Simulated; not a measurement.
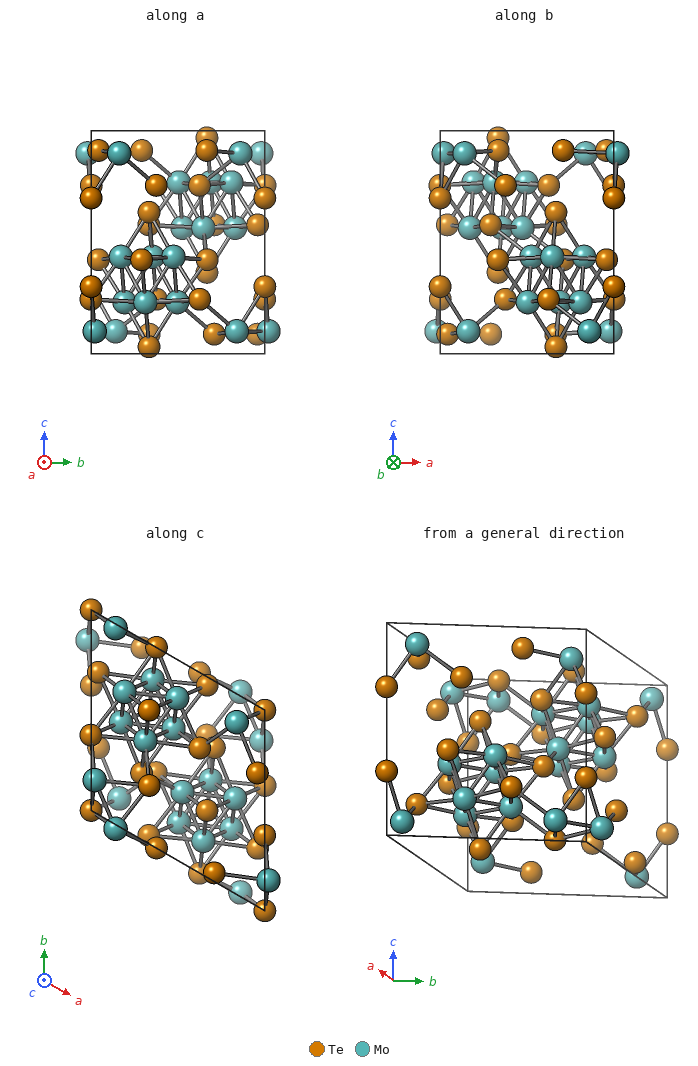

Crystal structure, ball-and-stick style, seen along the a axis, along the b axis, along the c axis and from a general direction. The lines enclose the conventional unit cell; boundary atoms appear with their images.

Sticks mark Mo–Mo up to 2.83 Å, Mo–Te up to 3.42 Å (cut-off distances).

The composition is Te$_{4}$Mo$_{3}$.

Q: What is the coordination of Mo?

A: Five Te and four Mo.

Q: How far does the bonding extend?

A: The bonds build a three-dimensional framework.

The initial geometry was a measured structure from the Crystallography Open Database. The cell was then strained or its atoms displaced on purpose. The atoms were relaxed in a fixed cell with DFT, PBE, plane-wave PAW, scalar-relativistic.

The run behind this (14 atoms in its input) needed 29 s of wall time on 4 threads of Intel Xeon 6975P-C (Granite Rapids), with a peak memory of 1.7 GiB. The host was shared with other jobs. The program was a development build.
